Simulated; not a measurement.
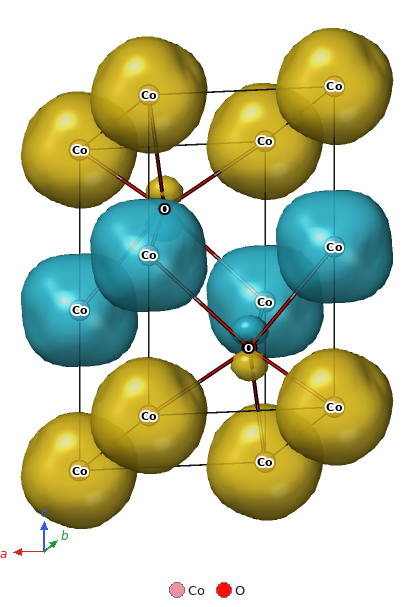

Figure 1: CoO. Isosurfaces of the spin density (up minus down) at +0.1 (yellow) and −0.1 e/Å³ (cyan), seen at an oblique angle. Sticks mark near contacts.

Space group P6₃/mmc (the run itself found P-3m1); started from the nickel arsenide prototype, which need not be the ambient phase; computed pressure about 6 GPa in this cell; spin-polarised.

Theory: DFT PBEsol, scalar-relativistic, plane waves, PAW.

In a PAW calculation such maps are meaningful between the atoms, not at the nuclei.

> Which atoms carry the moments, and with what signs?

The largest spin moments sit on Co: +2.2 μB and −2.2 μB in one cell of 4 atoms: antiferromagnetic in this solution, which needn't be the ground state, with every nearest magnetic neighbour opposed. The cell of the calculation (4 atoms) carries 0.0 μB of net spin moment.

Run time: the PBEsol single point behind this (4 atoms in its input) took 80 s of wall time on one thread of Arm Neoverse V1, with a peak memory of 0.72 GiB. The host was shared, and the program was a development build.
